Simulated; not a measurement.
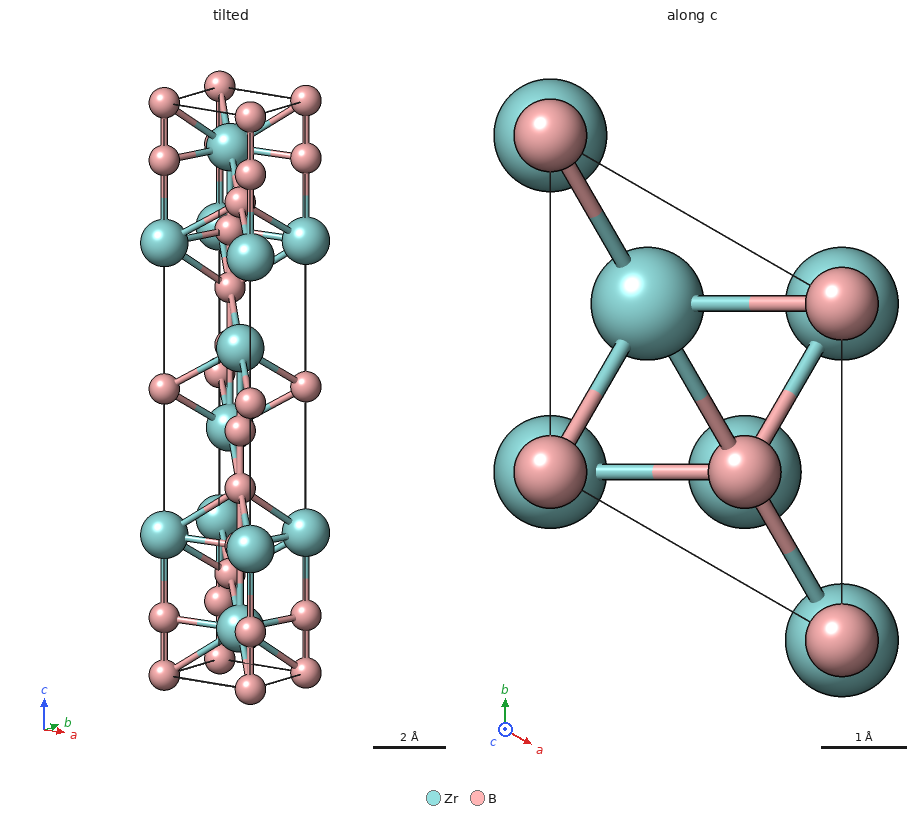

The image is a ball-and-stick drawing of a crystal, viewed slightly off an axis and along the c axis. Atoms at the boundary of the conventional unit cell (the box) are drawn once for each face, edge or corner they touch. Cell: a = 3.98 Å, b = 3.98 Å, c = 16.09 Å, α = 90.00°, β = 90.00°, γ = 120.00°.

Source of the structure: a random cell made by a generator, so it need not be a real form of the compound. Earlier steps of the study may have refined or changed the cell and positions. It went into a calculation with the program.

### Characterise what is shown.

It has the composition ZrB2. The symmetry is that of R-3m (No. 166), on a rhombohedral (trigonal R) lattice. It has 18 atoms to the cell (6 Zr, 12 B). Zr is surrounded by ten B at about 2.3 to 2.7 Å. B takes three kinds of site: 3b with six Zr in a distorted octahedral arrangement at about 2.6 Å; 3a with six Zr and two B in a distorted cubic arrangement (about 2.7 Å to Zr, 1.6 Å to B); 6c with four Zr and one B in a distorted trigonal bipyramidal arrangement (about 2.3 Å to Zr, 1.6 Å to B). Some metal-metal contacts may not be counted. The bonds build a three-dimensional framework.

Computational set-up: DFT PBE, scalar-relativistic, plane waves, PAW, an energy cutoff of 420 eV, k-points about 0.16 Å⁻¹ apart, Gaussian smearing of 0.1 eV, no spin polarisation.

### Does it come out as a metal, or with a gap?

No gap: in this calculation bands cross the Fermi level.

### What are the atomic charges by Bader's partition?

Zr +1.57 e; B -0.88 to -0.55 e.

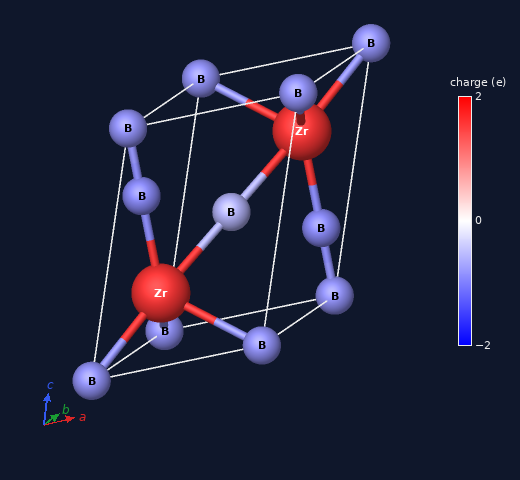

The atoms coloured by those charges. The run's cell of 6 atoms is drawn in a reduced setting, so axes and origin can differ from the first picture.

### Are forces and stress small enough to call this relaxed?

Yes. The largest force is 0.01 eV/Å. The pressure is 0.0 GPa, close to zero.

Run time: the PBE single point behind this (6 atoms in its input) took 54 s on one thread of AMD EPYC 9R45 (Zen 5), with a peak memory of 0.82 GiB. Command: `dft run input.yaml --threads 1 --pin off --max-ram 2560MiB --backend cpu --events-out ev --progress --plain --runs-dir out`. The host was shared, so the time is rough. The program was a development build.
